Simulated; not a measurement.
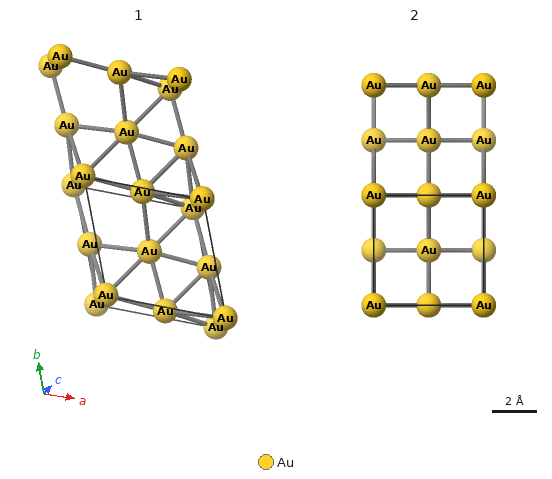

Two geometries of a crystal of Au (a generated structure, set up in I4_1/amd), drawn at one scale. One is the start of a relaxation, the other its converged end. The picture is a ball-and-stick view of the conventional cell (2 times the calculation's cell), repeated 1 × 2 × 1 with one cell outlined, seen along the c axis. Lengths and directions refer to the drawn axes.

Computed with DFT, revPBE, plane waves (420 eV) with PAW, scalar-relativistic. (plane-wave cutoff 420 eV; k-point mesh 13 × 13 × 9; occupations fermi dirac; smearing width 0.1 eV; no spin polarisation; cell and atoms relaxed; force threshold 0.01 eV/Å; at most 60 steps)

Q: Which of the two is the end point?

A: Structure 1 is the relaxed one. Phase: beta-Sn type. The largest moves relative to the cell, 0.070 Å, are those of Au atoms. The drawn cell changes as follows: a = b 5.072 → 5.655 Å (+11.5 %), c 2.769 → 2.844 Å (+2.7 %), α 90.0° → 75.4°, β 90.0° → 75.4°, γ 90.0° → 110.2°; the volume changes by +7.7 %. Some distances before and after: Au–Au 3.844 → 2.908 Å, Au–Au 2.629 → 2.980 Å, Au–Au 3.278 → 2.980 Å, Au–Au 2.629 → 2.856 Å. The space group (tolerance 0.01 Å) goes from I4_1/amd (No. 141) to Cmcm (No. 63). After 20 accepted moves (25 points after the start) the energy has fallen by 240 meV per atom. Largest force component: 0.0002 eV/Å at the start, under 0.0001 eV/Å at the end. Pressure: 19.03 GPa at the start and −0.01 GPa at the end. The line search rejected the trial steps at points 10, 14, 21 of the run, counted from 0. The SCF was repeated twice at an unchanged geometry on a basis and grid sized afresh for the cell, which shifted the energy by 30.7 meV per atom at most.

Cost: the revPBE relaxation behind this (2 atoms in its input) took 3 min of wall time on 2 threads of Arm Neoverse V2. The host was shared, so the time is rough. The program was a development build.
